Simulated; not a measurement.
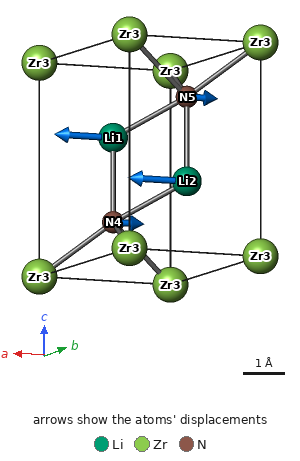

Phonons of a crystal of Li$_{2}$ZrN$_{2}$ (a generated structure), space group P-3m1 (No. 164), at the zone centre. The optical levels lie at 192 (×2), 404 (×2), 411, 432 (×2), 495, 506, 518 (×2), 616 cm⁻¹. One mode is drawn. The blue arrows give the relative displacements of the atoms. A ball-and-stick model of the cell of the calculation, seen from a free direction.

Computed with DFT PBE, scalar-relativistic, plane waves, PAW. Settings: plane-wave cutoff 420 eV; k-point mesh 12 × 12 × 6; occupations fixed; no spin polarisation.

Frequencies are those without the non-analytic (LO–TO) term.

**To which level does it belong?**

The level at 432 cm⁻¹. This is the E_u mode (doubly degenerate; one member of the set is drawn), optical level 4 of 8, counted from below, infrared-active by symmetry. The Zr atoms hardly move; the Li sublattice moves against the N sublattice, along a; it stretches short Li–N bonds (2.09 Å); the kinetic energy is shared as Li 69 %, N 31 %. Its infrared intensity is 58 (D/Å)²/amu for the set.

Timing: the PBE phonon run behind this took 27 min (wall time) on one thread of Intel Xeon at 2.5 GHz (Skylake/Cascade Lake), with a peak memory of 1.4 GiB. The host was shared, so the time is rough. The program was a development build.
